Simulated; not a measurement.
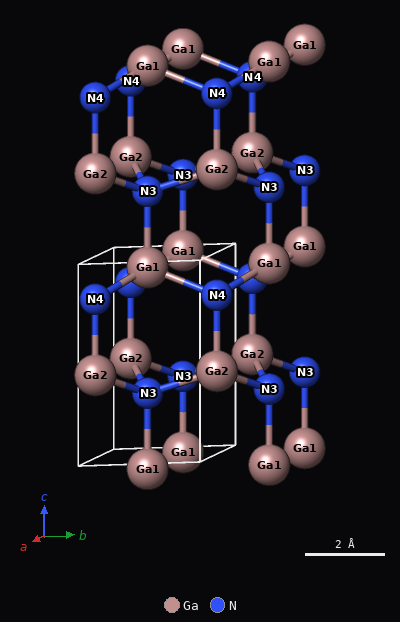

**Figure 1.** The input geometry (ball-and-stick view of the cell of the calculation, repeated 2 × 2 × 2, seen slightly off an axis; atoms are numbered from 1 in the order of the input). An atom can appear more than once, as a periodic image.

Single-point calculation, with input and output: GaN

- system: GaN (4 atoms in the cell)
- method: DFT, PBE, plane waves, PAW, no spin polarisation

The structure was built on a prototype by a generator. The geometry comes from this level: r2SCAN. Figures and captions count atoms from 1; the log counts them from 0 in places.

Log
```
scf.n_extra_bands = 5 over 18 filled bands (N_el = 36.0): the run solves 23 bands
Engine: dft, aarch64-unknown-linux-gnu
Pseudopotentials: kind: paw
Pseudopotential: Ga, paw, valence charge 13, recommended cutoff 420 eV (normal), Ga.paw
Pseudopotential: N, paw, valence charge 5, recommended cutoff 420 eV (normal), N.paw
Functional definition: PBE
  parameter kappa = 0.804
  parameter beta = 0.06672455060314922
  exchange = pbe_x(kappa = kappa, mu = beta*pi^2/3)
  correlation = pbe_c(beta = beta)
Crystal: 4 atoms, lattice volume = 45.486 Å³
Basis set: ecut = 420 eV, 893 PW (Γ), exchange–correlation on 48×48×72 points (8 copies of the dense FFT grid, shifted against one another)
Bands: 23, of which v1, the nominal top of the filled ones, is band 18 counted from 1 (17 counted from 0)
Symmetry: 12 space group operations
Space group: P63mc (ITA 186), of the structure as read, at distance tolerance 3.6e-5 Å
k-points: 21 of 144 (time reversal used)
Non-local potential: Ga, projectors of the file, l = 0: 2, l = 1: 2, l = 2: 3, l = 3: 1
Non-local potential: N, projectors of the file, l = 0: 2, l = 1: 2, l = 2: 1
PAW form: soft (Blöchl's): semilocal exchange-correlation on the pseudo side does not see the compensation charge
PAW one-centre angular grid: Ga, 590 points (default); XC on 64 Gauss nodes
PAW one-centre angular grid: N, 110 points (default); XC on 64 Gauss nodes
Initial density: superposition of atomic densities (neutral atoms: chi_scale 0, normalization atom), corrected by the library's trained network
Initial wavefunctions: pseudopotential atomic-orbital guess
Functional: x = pbe(κ = 0.804, μ = 0.2195149727645171), c = pbe(β = 0.06672455060314922)
SCF iter   1: F=—  HF=-8335.803275 eV  |F-HF|=—  |Δ(HF+E_count)|=         —  Δρ=7.82e-4  dr2=1.31e-4  ethr=1.77e-3  ⟨swp⟩=4.2  Hψ=1691  notcnv=0  defer=42
preconditioner: auto → Resta (q_TF=auto, 2.624 Å⁻¹)  ε∞=4.7  [insulator: Δε(μ)=1.927 eV  Ē_g=17.241 eV  n_scr=22 (ndim 8)  ℏωp=33.0 eV  f_vac=0.009  ε∞_Penn≈4.7]
SCF iter   2: F=—  HF=-8335.803922 eV  |F-HF|=—  |Δ(HF+E_count)|=   6.47e-4  Δρ=3.94e-4  dr2=2.53e-5  ethr=3.64e-7  ⟨swp⟩=2.6  Hψ=1092  notcnv=0  defer=61
SCF iter   3: F=—  HF=-8335.804037 eV  |F-HF|=—  |Δ(HF+E_count)|=   1.15e-4  Δρ=1.85e-4  dr2=7.07e-6  ethr=7.02e-8  ⟨swp⟩=2.0  Hψ=821  notcnv=0  defer=38
SCF iter   4: F=—  HF=-8335.804065 eV  |F-HF|=—  |Δ(HF+E_count)|=   2.78e-5  Δρ=4.68e-5  dr2=7.74e-7  ethr=1.96e-8  ⟨swp⟩=2.0  Hψ=825  notcnv=0  defer=61
iter 5 did not close the SCF: its close was put off for the readings that it lacked (scf_convergence_deferred on its scf_iter line)
SCF iter   5: F=-8335.804067 eV  HF=-8335.804067 eV  |F-HF|=2.19e-7  |Δ(HF+E_count)|=   1.72e-6  Δρ=1.72e-5  dr2=9.76e-8  ethr=2.15e-9  ⟨swp⟩=2.0  Hψ=829  notcnv=0  defer=62
SCF iter   6: F=-8335.804067 eV  HF=-8335.804067 eV  |F-HF|=4.04e-9  |Δ(HF+E_count)|=   2.40e-7  Δρ=4.14e-6  dr2=6.85e-9  ethr=2.71e-10  ⟨swp⟩=10.6  Hψ=3605  notcnv=0
SCF 1 converged in 6 iterations: F = -8335.804067 eV  dr2 = 6.85e-9
  greatest PAW one-centre occupation: 0.995 electrons in one spin orbital (limit 2), on the Ga atom at site 1 (counted from 0), in its partial waves of l = 2
```

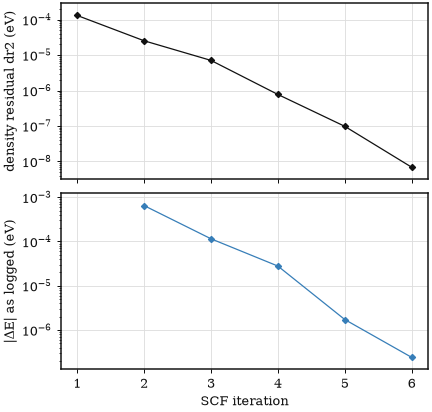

**Figure 2.** Convergence of the self-consistent field: density residual dr2 and size of the energy change against the SCF iteration. The residual falls at every step.

```
SCF converged after 6 iterations
Free energy (F): -8335.804067 eV
Harris-Foulkes:  -8335.804067 eV  (|F-HF|=4.04e-9)
Internal energy: -8335.804067 eV  (E = F + TS)
E sigma→0 (E₀):  -8335.804067 eV
Fermi energy:    9.765207 eV
--- Per-component energies (eV) ---
  E_band       = -7.926829
  E_kinetic    = 494.968824
  E_local      = -3897.466382  (includes V_loc(G=0)·N_el)
  E_nonlocal   = 948.878347
  E_hartree    = 1794.573878
  E_xc         = -257.805156
  E_vxc        = -268.562724  (∫ρ·V_xc dr)
  E_paw        = -4240.821328  (= ΣΔE_a)
  E_vpaw       = -874.893079  (= ΣTr[D̂ρ^β])
  E_aug_tail   = 0.000124  (compensation charges beyond the density's cutoff)
  E_ewald      = -3178.132374
  E_smearing   = -0.000000  (= −TS)
  E_closure    = -0.000000  (closes the sum)
  Σ components = -8335.804067   (vs F -8335.804067, Δ=0.00e0)
--- Forces (eV/Å), atoms counted from 1 ---
  atom   1  Ga     0.00000000     0.00000000     0.00455009
  atom   2  Ga    -0.00000000    -0.00000000     0.00455009
  atom   3  N      0.00000000     0.00000000    -0.00456094
  atom   4  N     -0.00000000    -0.00000000    -0.00456094
  max |Σ_I F_I| component: 2.17e-5 eV/Å
--- Stress (GPa, compression-positive) ---
        6.181245       0.000000       0.000000
        0.000000       6.181245       0.000000
        0.000000       0.000000       6.198628
  P = ⅓ Tr σ = 6.1870 GPa (61.870 kbar)
--- Band table (eV; the first three rows and the last of 21) ---
  k-point 0: bands = ["-6.2496", "-5.3378", "-3.7262", "-3.7112", "-3.7112", "-3.6497", "-3.6497", "-3.4568", "-3.4568", "-3.3583", "-3.3583", "-2.1069", "2.6884", "8.7281", "8.7281", "9.7264", "9.7652", "9.7652", "11.6981", "14.0441", "18.9811", "19.6885", "19.6885"]
  k-point 1: bands = ["-6.0744", "-5.4117", "-3.7075", "-3.7075", "-3.6687", "-3.6636", "-3.6636", "-3.4375", "-3.4375", "-3.3683", "-3.3683", "-2.6562", "3.7427", "8.2267", "8.8728", "8.8728", "9.6066", "9.6066", "12.8971", "14.1501", "18.5886", "19.3283", "19.7735"]
  k-point 2: bands = ["-5.6884", "-5.6884", "-3.6904", "-3.6904", "-3.6904", "-3.6904", "-3.3984", "-3.3984", "-3.3984", "-3.3984", "-3.3721", "-3.3721", "5.9154", "5.9154", "9.2335", "9.2335", "9.2335", "9.2335", "14.0357", "14.0357", "18.2588", "18.2588", "20.2012"]
  k-point 20: bands = ["-5.1666", "-5.1666", "-3.5909", "-3.5909", "-3.5747", "-3.5747", "-3.4360", "-3.4360", "-3.4120", "-3.4120", "-1.6619", "-1.6619", "3.5890", "3.5890", "5.5561", "5.5561", "8.2849", "8.2849", "16.2028", "16.2028", "17.1012", "17.1012", "18.8394"]
```

File rho_z.tsv
```
# z_ang	rho[e/angstrom^3]
# format = dft-planar-average/11
# lattice	3.183149377	0.000000000	0.000000000
# lattice	-1.591574688	2.756688224	0.000000000
# lattice	0.000000000	0.000000000	5.183625260
# sites	4
# site	31	-0.000000000	1.837792149	-0.004596892
# site	31	1.591574688	0.918896075	2.587215738
# site	7	-0.000000000	1.837792149	1.948456364
# site	7	1.591574688	0.918896075	4.540268994
0.000000	2.188884e0
0.143990	1.742827e0
0.287979	1.017926e0
0.431969	5.139477e-1
0.575958	2.858508e-1
0.719948	1.988482e-1
0.863938	1.701036e-1
1.007927	1.746463e-1
1.151917	2.070928e-1
1.295906	2.700747e-1
1.439896	3.680195e-1
1.583885	4.954845e-1
1.727875	6.251401e-1
1.871865	7.367485e-1
2.015854	8.448740e-1
2.159844	1.025703e0
2.303833	1.415172e0
2.447823	1.964782e0
2.591813	2.188884e0
2.735802	1.742827e0
2.879792	1.017926e0
3.023781	5.139477e-1
3.167771	2.858508e-1
3.311761	1.988482e-1
3.455750	1.701036e-1
3.599740	1.746463e-1
3.743729	2.070928e-1
3.887719	2.700747e-1
4.031709	3.680195e-1
4.175698	4.954845e-1
4.319688	6.251401e-1
4.463677	7.367485e-1
4.607667	8.448740e-1
4.751656	1.025703e0
4.895646	1.415172e0
5.039636	1.964782e0
```

File v_z.tsv
```
# z_ang	v_es[eV]	v_tot[eV]
# format = dft-planar-average/11
# xc	pbe
# density_cutoff_ev	1680
# datasets	Ga=:simpson_from_first_knot:soft	N=:simpson_from_first_knot:soft
# lattice	3.183149377	0.000000000	0.000000000
# lattice	-1.591574688	2.756688224	0.000000000
# lattice	0.000000000	0.000000000	5.183625260
# sites	4
# site	31	-0.000000000	1.837792149	-0.004596892
# site	31	1.591574688	0.918896075	2.587215738
# site	7	-0.000000000	1.837792149	1.948456364
# site	7	1.591574688	0.918896075	4.540268994
0.000000	2.766252e0	-1.016026e1
0.143990	3.688083e0	-8.489739e0
0.287979	4.404722e0	-6.875530e0
0.431969	5.392565e0	-4.850594e0
0.575958	6.751681e0	-2.418464e0
0.719948	8.457475e0	8.336083e-2
0.863938	1.018416e1	1.991666e0
1.007927	1.137237e1	3.114259e0
1.151917	1.180780e1	3.313890e0
1.295906	1.123539e1	2.071509e0
1.439896	9.389439e0	-6.554938e-1
1.583885	6.659697e0	-4.305725e0
1.727875	3.527723e0	-8.300008e0
1.871865	7.513533e-1	-1.182469e1
2.015854	-8.782975e-1	-1.406618e1
2.159844	-1.095122e0	-1.469649e1
2.303833	-1.595620e-1	-1.386344e1
2.447823	1.338359e0	-1.212947e1
2.591813	2.766252e0	-1.016026e1
2.735802	3.688083e0	-8.489739e0
2.879792	4.404722e0	-6.875530e0
3.023781	5.392565e0	-4.850594e0
3.167771	6.751681e0	-2.418464e0
3.311761	8.457475e0	8.336083e-2
3.455750	1.018416e1	1.991666e0
3.599740	1.137237e1	3.114259e0
3.743729	1.180780e1	3.313890e0
3.887719	1.123539e1	2.071509e0
4.031709	9.389439e0	-6.554938e-1
4.175698	6.659697e0	-4.305725e0
4.319688	3.527723e0	-8.300008e0
4.463677	7.513533e-1	-1.182469e1
4.607667	-8.782975e-1	-1.406618e1
4.751656	-1.095122e0	-1.469649e1
4.895646	-1.595620e-1	-1.386344e1
5.039636	1.338359e0	-1.212947e1
```

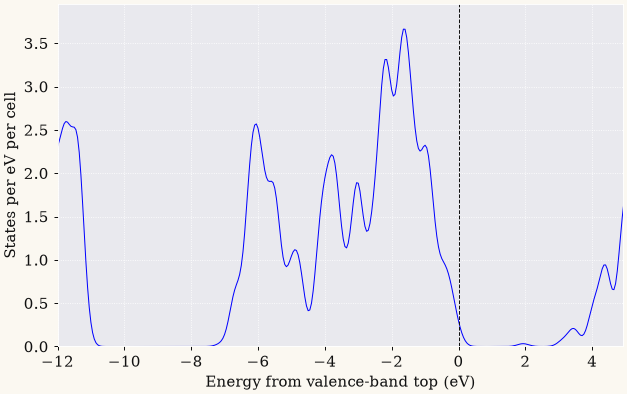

**Figure 3.** Density of states (the curve is built from the levels of the k mesh with Gaussians 0.4 eV wide, which also blur the band edges), with energies from the valence-band top. There is a gap of 1.93 eV on the k-point mesh. Small ripples come from the finite k-point mesh.

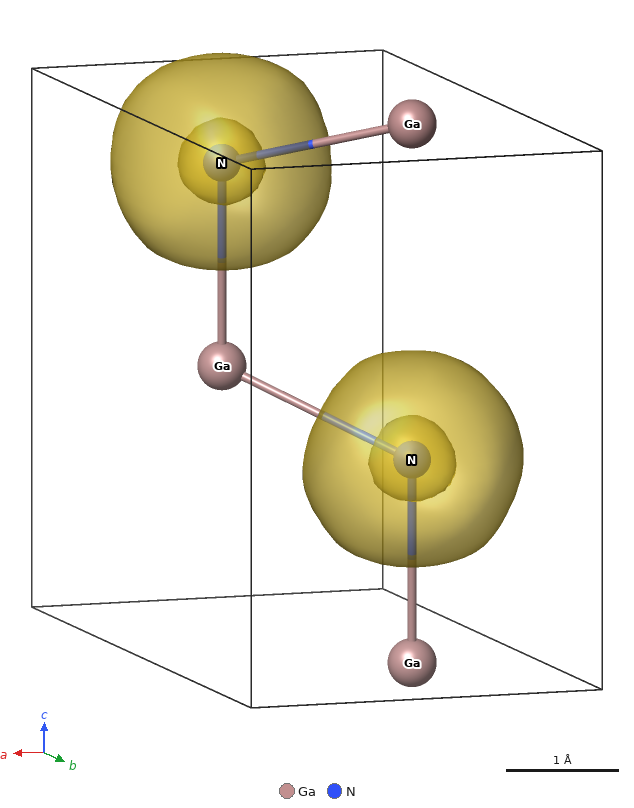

**Figure 4.** Isosurface of the electron localisation function at 0.6 (yellow), seen at an oblique angle. Core shells and regions of very low density are left out. Sticks mark near contacts. The outline is the cell set on symmetry axes. Values along some short contacts: Ga–N (1.95 Å): the ELF is about 0.45 at the midpoint. The plotted fields are those of the smooth pseudo-waves, so they aren't physical inside the PAW spheres.

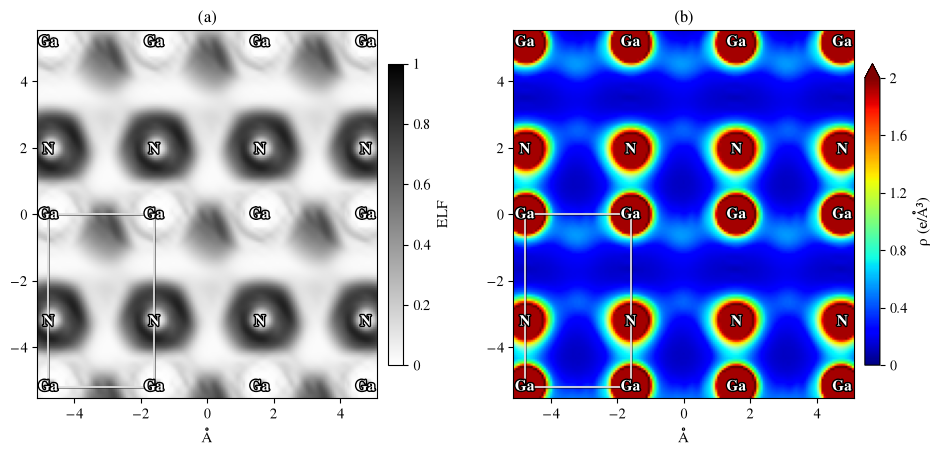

**Figure 5.** (a) electron localisation function; (b) valence charge density (pseudo) on the (100) plane of the conventional cell. The section cuts through Ga and N sites. Ga–N (1.95 Å): ρ at the midpoint is about 0.76 e/Å³; the ELF is about 0.50 at the midpoint. Away from the nuclei the density in this plane falls to 0.06 e/Å³ at its lowest.

This output came from the following input.

Input
```yaml
crystal:
  lattice:
    - [3.1831493765, 0.0, 0.0]
    - [-1.5915746883, 2.7566882241, 0.0]
    - [0.0, 0.0, 5.18362526]
  atoms:
    - { symbol: Ga, position: [0.3333333333, 0.6666666667, -0.0008868102] }
    - { symbol: Ga, position: [0.6666666667, 0.3333333333, 0.4991131898] }
    - { symbol: "N", position: [0.3333333333, 0.6666666667, 0.3758868102] }
    - { symbol: "N", position: [0.6666666667, 0.3333333333, 0.8758868102] }
kpoints:
  mp_grid: { grid: [6, 6, 4] }
hamiltonian:
  xc: pbe
scf:
  occupations: { method: fixed }
  n_extra_bands: 5
output:
  forces: true
  stress: true
  eigenvalues: true
  write_density: true
  write_potential: true
  elf: true
  volumetric_format: npy
```

Launched with:
```bash
dft run input.yaml --threads 4 --pin off --max-ram 3686MiB --backend cpu --events-out ev --progress --plain --runs-dir out
```

Key numbers

| quantity | value |
| --- | --- |
| outcome | converged |
| space group (tolerance 0.01 Å) | P6₃mc (186) |
| electrons treated | 36 |
| free energy | −8335.8041 eV |
| Fermi energy | 9.765 eV |
| gap on the k-point mesh | 1.93 eV |
| pressure | 6.19 GPa |
| largest force (length of the vector) | 0.005 eV/Å |
| hardware | 4 threads of Arm Neoverse V2, 128 GiB of memory available, shared host |
| wall time | 0.99 s (CPU time 2.9 s) |
| peak memory | 0.34 GiB |

The cell is under a pressure of 6.2 GPa at this level, so it is not at its volume of zero pressure.
